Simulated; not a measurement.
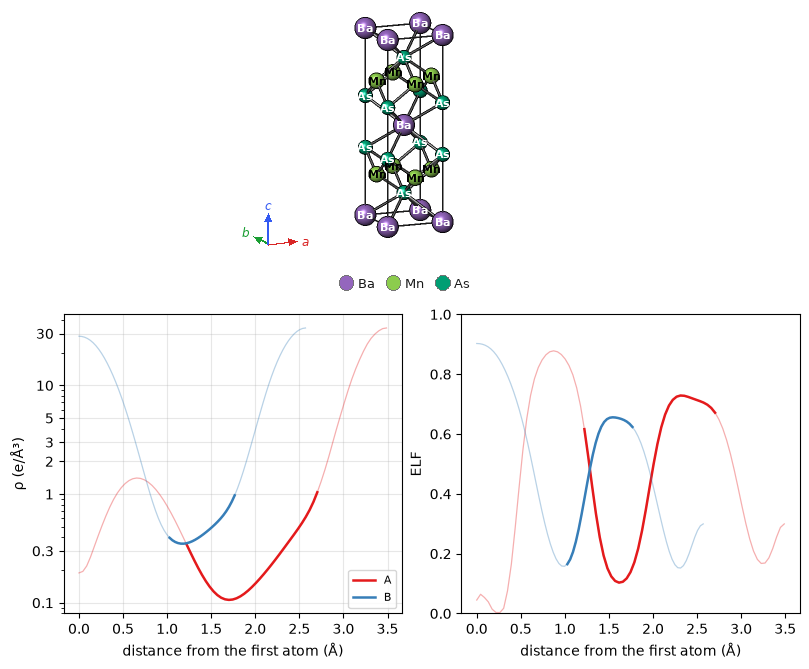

BaMn₂As₂. Valence electron density and ELF along straight lines between neighbouring atoms. Thin, pale parts lie inside the atomic spheres. The structure is drawn too.

Space group I4/mmm; not relaxed (largest force 0.9 eV/Å); computed pressure about 6 GPa in this cell; Hubbard U of 5 eV on Mn d only; spin-polarised.

The calculation used an electronic-structure code, DFT PBE+U, scalar-relativistic, plane waves, PAW.

The density is the valence pseudo-density of a PAW calculation; it isn't the true density close to the nuclei.

```cif
data_structure
_symmetry_space_group_name_H-M 'P 1'
_symmetry_Int_Tables_number 1
_cell_length_a 4.1686
_cell_length_b 4.1686
_cell_length_c 13.4730
_cell_angle_alpha 90.000
_cell_angle_beta 90.000
_cell_angle_gamma 90.000
_cell_volume 234.12
loop_
_atom_site_label
_atom_site_type_symbol
_atom_site_fract_x
_atom_site_fract_y
_atom_site_fract_z
_atom_site_occupancy
Ba1 Ba 0.00000 0.00000 0.00000 1
Ba2 Ba 0.50000 0.50000 0.50000 1
Mn1 Mn 0.00000 0.50000 0.25000 1
Mn2 Mn 0.50000 0.00000 0.75000 1
Mn3 Mn 0.50000 0.00000 0.25000 1
Mn4 Mn 0.00000 0.50000 0.75000 1
As1 As 0.00000 0.00000 0.36150 1
As2 As 0.50000 0.50000 0.86150 1
As3 As 0.50000 0.50000 0.13850 1
As4 As 0.00000 0.00000 0.63850 1
```

> Which curve belongs to which contact (Ba–As and Mn–As)? The first atom named is at distance zero.

Curve A: Ba–As (3.49 Å): ρ is about 0.11 e/Å³ halfway; the ELF peaks at about 0.75 in the valence shell of As, 1.2 Å from its nucleus, and drops to about 0.10 between the two atoms; no shared electron pair shows on this line. Curve B: Mn–As (2.57 Å): the density is about 0.37 e/Å³ at the midpoint; the ELF is about 0.50 at the midpoint.

Cost: the PBE+U single point behind this (5 atoms in its input) took 55 s of wall time on 4 threads of Arm Neoverse V2, with a peak memory of 1.2 GiB. Launch command: `dft run input.yaml --threads 4 --pin off --max-ram 8192MiB --backend cpu --events-out ev --progress --plain --runs-dir out`. The host was shared, and the program was a development build.
